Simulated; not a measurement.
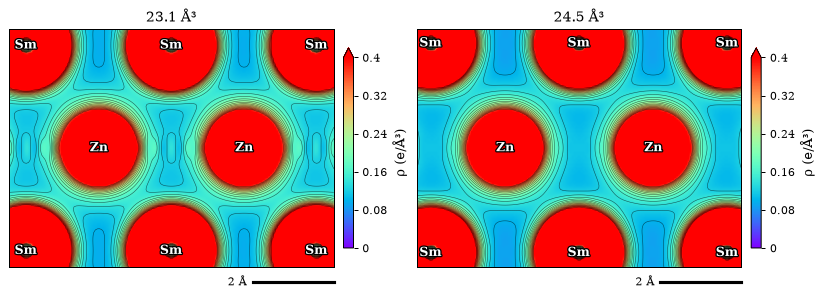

SmZn. The valence charge density (pseudo) of cells scaled evenly to different volumes (given per atom above each panel), on the (011̄) plane of each (indices in the axes of the cell below), at one length scale and on one colour scale.

A structure from a database of computed crystals, not necessarily the ambient phase; a generated structure, not necessarily the stable one; computed without spin polarisation; no Hubbard U on the f states and no spin–orbit coupling.

Theory: DFT PBE, scalar-relativistic, plane waves, PAW; 4f electrons in the core of a trivalent norm-conserving potential.

In a pseudopotential calculation such maps are meaningful between the atoms, not at the nuclei.

The largest cell:

```
Sm Zn
1.0
     3.66114    0.00000    0.00000
     0.00000    3.66114    0.00000
     0.00000    0.00000    3.66033
Sm Zn
1 1
Direct
  0.50000 0.50000 0.50000
  0.00000 0.00000 0.00000
```

| volume (Å³/atom) | Sm–Zn contact in the plane (Å) | ρ at its midpoint (e/Å³) | pressure (GPa) | 
| --- | --- | --- | --- |
| 23.10 | 3.108 | 0.150 | 1.9 | 
| 23.82 | 3.139 | ? | ? | 
| 24.53 | 3.170 | 0.137 | −1.6 | 

Estimate the missing row, and compare with the calculation.

Answer. Over the known rows ln ρ falls by 1.46 per Å of Sm–Zn distance (the line through the two), which gives 0.143 e/Å³ at 3.139 Å; the calculation gives 0.143 e/Å³. For the pressure, a straight line in volume between the neighbouring rows gives 0.1 GPa; the calculation gives 0.0.

Wall-clock times with 2 atoms in the input: PBE single point, 68 s; PBE fixed-volume relaxation (2 runs), 78 to 84 s each. They ran on one thread of Intel Xeon at 2.5 GHz (Skylake/Cascade Lake). Launch command: `dft run input.yaml --threads 1 --pin off --max-ram 2816MiB --backend cpu --events-out ev --progress --plain --runs-dir out`. Each time covers all that its run computed. The hosts were shared, and the program was a development build.
